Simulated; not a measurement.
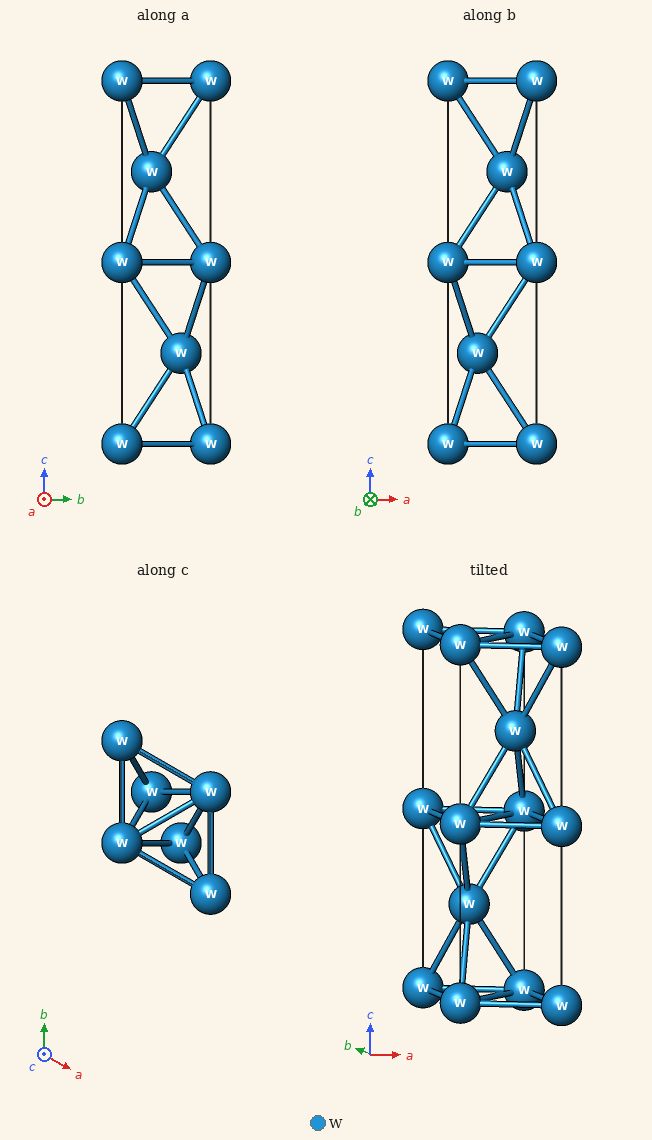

This ball-and-stick model is shown along the a axis, along the b axis, along the c axis and slightly off an axis. Lines trace the edges of the conventional unit cell.

Lattice parameters: a = 2.6946 Å, b = 2.6946 Å, c = 9.5665 Å, α = 90.000°, β = 90.000°, γ = 120.000°.

Write down what is shown as a CIF with its space group and independent sites.

```cif
data_structure
_symmetry_space_group_name_H-M 'P 63/m m c'
_symmetry_Int_Tables_number 194
_cell_length_a 2.6946
_cell_length_b 2.6946
_cell_length_c 9.5665
_cell_angle_alpha 90.000
_cell_angle_beta 90.000
_cell_angle_gamma 120.000
_cell_volume 60.15
loop_
_atom_site_label
_atom_site_type_symbol
_atom_site_symmetry_multiplicity
_atom_site_Wyckoff_symbol
_atom_site_fract_x
_atom_site_fract_y
_atom_site_fract_z
_atom_site_occupancy
W1 W 2 a 0.0000 0.0000 0.0000 1
W2 W 2 c 0.3333 0.6667 0.2500 1
```

The initial geometry was a structure type filled with this element by a generator (whether the element takes this form wasn't checked). Earlier steps of the study may have refined or changed the cell and positions. A calculation with the program used it as input.

At this level of theory the cell isn't at rest (compressed, at 43 GPa), so its distances can differ from those at equilibrium, the more so the softer the solid.

Time and hardware: the BLYP equation of state behind this (4 atoms in its input) took 2.7 s of wall time on 2 threads (processor not recorded). The program was a development build.
